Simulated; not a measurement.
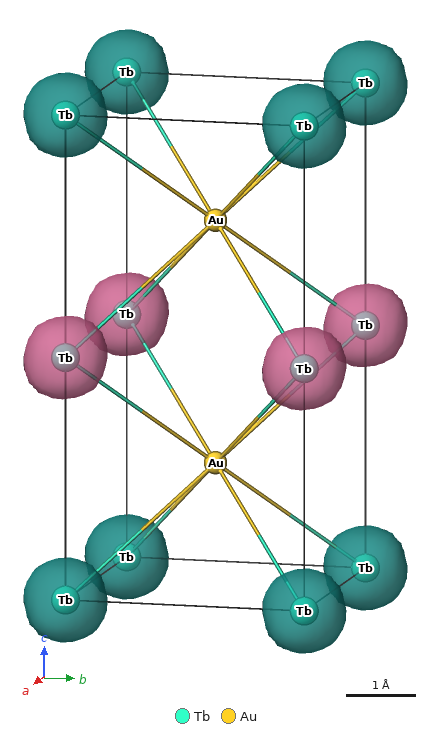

Figure. TbAu. Isosurfaces of the spin density (up minus down) at +1.5 (teal) and −1.5 e/Å³ (pink), seen slightly off an axis. Sticks mark near contacts.

Space group Pm-3m; started from the CsCl prototype; computed pressure about 3 GPa in this cell; the SCF solution may not be the lowest one; Hubbard U of 4 eV on Tb f only; spin-polarised.

Computed with an electronic-structure code, DFT PBE+U, scalar-relativistic, plane waves, PAW.

Core electrons are frozen (PAW), and the valence fields are smoothed inside the atomic spheres.

```xyz
4
Lattice="3.5760 0.0000 0.0000 0.0000 3.5760 0.0000 0.0000 0.0000 7.1520" Properties=species:S:1:pos:R:3 pbc="T T T"
Tb    0.0000    0.0000    0.0000
Au    1.7880    1.7880    1.7880
Tb    0.0000    0.0000    3.5760
Au    1.7880    1.7880    5.3640
```

> Which atoms carry the moments, and with what signs?

The largest spin moments sit on Tb: +6.1 μB and −6.1 μB in one cell of 4 atoms: antiferromagnetic in this solution, which needn't be the ground state, with some nearest magnetic neighbours parallel and some opposed. The cell of the calculation (4 atoms) carries 0.0 μB of net spin moment.

Cost: the PBE+U single point behind this (4 atoms in its input) took 72 s of wall time on 4 threads of Arm Neoverse V2, with a peak memory of 1 GiB. Command: `dft run input.yaml --threads 4 --pin off --max-ram 9216MiB --backend cpu --events-out ev --progress --plain --runs-dir out`. The host was shared, and the program was a development build.
